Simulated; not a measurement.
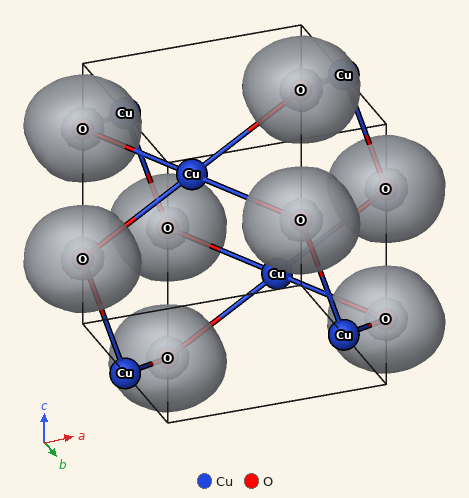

CuO. Isosurface of the electron localisation function at 0.65 (grey), seen at an oblique angle. Only the valence region is drawn (cores and ρ < 0.01 e/Å³ removed). Sticks mark near contacts.

Space group P4₂/mmc; a generated structure, not necessarily the stable one; built by placing these elements on a known structure type; computed pressure about 2 GPa in this cell.

All numbers below come from Kohn-Sham DFT of a periodic cell, PBE, built-in PAW.

Core electrons are frozen (PAW), and the valence fields are smoothed inside the atomic spheres.

Question: Where are the electrons localised?

Answer: The ELF exceeds this value in two regions wrapped around O (the valence shell of each), counted in one cell of 4 atoms. Any copies at cell faces, edges or corners count once. Profiles from the grid: Cu–O (1.99 Å): the ELF peaks at about 0.85 in the valence shell of O, 0.6 Å from its nucleus, and is about 0.20 at the midpoint: no localised pair shows between them.

Question: Does the calculation give a band gap?

Answer: It has no gap at the Fermi level in this calculation; for some compounds with open d or f shells that is a failure of the functional, or of the magnetic order tried, and not a property.

A run of the PBE single point behind this (4 atoms in its input) needed 1.3 s of wall time on 2 threads of AMD EPYC 9R45 (Zen 5), with a peak memory of 0.39 GiB. The command was `dft run input.yaml --threads 2 --pin off --max-ram 5120MiB --backend cpu --events-out ev --progress --plain --runs-dir out`. The host was shared, and the program was a development build.
